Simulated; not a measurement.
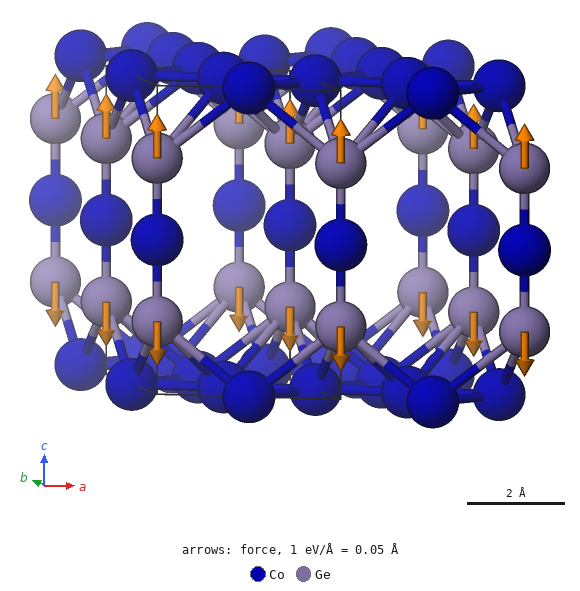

Starting geometry of solid Co2Ge (a generated structure, set up in P6/mmm) (coarse preliminary run) with the computed forces as orange arrows. Style: ball-and-stick. Shown: the cell of the calculation, repeated 2 × 2 × 1 with one cell outlined, slightly off an axis.

Level of theory: DFT PBE, scalar-relativistic, plane waves, PAW.

The input:
```yaml
crystal:
  lattice:
    - [3.92949725, 0.0, 0.0]
    - [-1.96474862, 3.40304444, 0.0]
    - [0.0, 0.0, 6.43311398]
  atoms:
    - { symbol: Co, position: [0.5, 0.0, 0.0], spin: 3.0 }
    - { symbol: Co, position: [0.0, 0.5, 0.0], spin: 3.0 }
    - { symbol: Co, position: [0.5, 0.5, 0.0], spin: 3.0 }
    - { symbol: Co, position: [0.0, 0.0, 0.5], spin: 3.0 }
    - { symbol: Ge, position: [0.0, 0.0, 0.76454242] }
    - { symbol: Ge, position: [0.0, 0.0, 0.23545758] }
basis:
  ecutwfc: 420
kpoints:
  mp_grid: { grid: [6, 6, 4] }
hamiltonian:
  xc: pbe
scf:
  occupations: { method: gaussian, width: 0.1 }
  lower_state_search: "off"
output:
  forces: true
  stress: true
  eigenvalues: true
  populations: true
magnetization:
  spin_polarized: true
relax:
  adjacent_minimum: "off"
  f_tol: 0.04
  max_steps: 70
  cell: { stress_tol: 0.4 }
```

Launched with:
```bash
dft run input.yaml --threads 1 --pin off --max-ram 2560MiB --backend cpu --events-out ev --progress --plain --runs-dir out
```

**Is this structure relaxed? If not, where do the atoms go?**

It isn't relaxed: the largest force vector, on Ge atoms, is 18.93 eV/Å. The atoms end up moving mostly along the starting forces (cosine between the two patterns 1.00). The largest moves relative to the cell, 0.40 Å, are those of Ge5 and Ge6. Ge5 goes along +c. Co stays in place. The drawn cell changes as follows: a = b 3.929 → 4.507 Å (+14.7 %), c 6.433 → 7.292 Å (+13.4 %); the volume changes by +49.1 %. Some distances before and after: Co4–Ge5 1.702 → 2.327 Å, Ge5–Ge6 3.029 → 2.638 Å, Co1–Co2 1.965 → 2.253 Å, Co1–Ge5 2.481 → 2.611 Å. The space group stays P6/mmm (No. 191). After 8 accepted moves (10 points after the start) the energy has fallen by 11.819 eV per cell of the calculation. Largest force component: 19 eV/Å at the start, 0.007 eV/Å at the end. The pressure goes from 85.90 to 0.04 GPa. The SCF was repeated twice at an unchanged geometry on a basis and grid sized afresh for the cell, which shifted the energy by 0.422 eV per cell of the calculation at most.

Cost: a run of the PBE cell relaxation behind this (6 atoms in its input) took 8.9 min (wall time) on one thread of AMD EPYC 7R43 (Zen 3), with a peak memory of 0.61 GiB. The host was shared, and the program was a development build.
